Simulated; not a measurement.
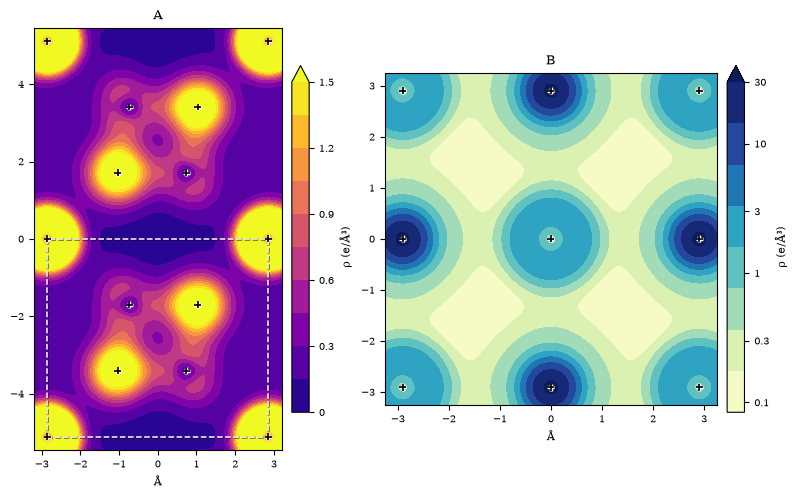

The valence charge density (pseudo) of 2 systems, each on a plane through atoms (crosses mark nuclei in the plane).

All numbers below come from an electronic-structure code, DFT PBE, scalar-relativistic, plane waves, PAW; 4f electrons in the core of a trivalent norm-conserving potential.

System 1: ErB2C2, the (110) plane of the conventional cell. Space group P-3m1; a generated structure, not necessarily the stable one; computed without spin polarisation; no Hubbard U on the f states and no spin–orbit coupling.

```
CELL_PARAMETERS angstrom
2.95195 0.00000 0.00000
-1.47597 2.55646 0.00000
0.00000 0.00000 5.71181
ATOMIC_POSITIONS crystal
Er 0.00000 0.00000 0.00000
B 0.33333 0.66667 0.62947
B 0.66667 0.33333 0.37053
C 0.33333 0.66667 0.31980
C 0.66667 0.33333 0.68020
```

System 2: DyAs, the (100) plane of the conventional cell. Space group Fm-3m; a generated structure, not necessarily the stable one; computed without spin polarisation; no Hubbard U on the f states and no spin–orbit coupling.

```
Dy As
1.0
     5.81358    0.00000    0.00000
     0.00000    5.81358    0.00000
     0.00000    0.00000    5.81358
Dy As
4 4
Direct
  0.00000 0.00000 0.00000
  0.50000 0.50000 0.00000
  0.50000 0.00000 0.50000
  0.00000 0.50000 0.50000
  0.50000 0.00000 0.00000
  0.00000 0.50000 0.00000
  0.00000 0.00000 0.50000
  0.50000 0.50000 0.50000
```

Match each panel to its system.

Answer. Panel A is system 1, ErB2C2: the plane holds Er, B and C. B–C (1.73 Å): ρ is about 0.98 e/Å³ halfway. Panel B is system 2, DyAs: the plane holds Dy and As. Dy–As (2.91 Å): ρ at the midpoint is about 0.25 e/Å³.

Wall-clock times: PBE cell relaxation (2 atoms), 8.6 s on one thread of AMD EPYC 9R45 (Zen 5); PBE single point (5 atoms), 20 s on one thread of Intel Xeon 6975P-C (Granite Rapids). Launch command: `dft run input.yaml --threads 1 --pin off --max-ram 2816MiB --backend cpu --events-out ev --progress --plain --runs-dir out`. This isn't a like-for-like benchmark. The hosts were shared, so the times are rough. The program was a development build.
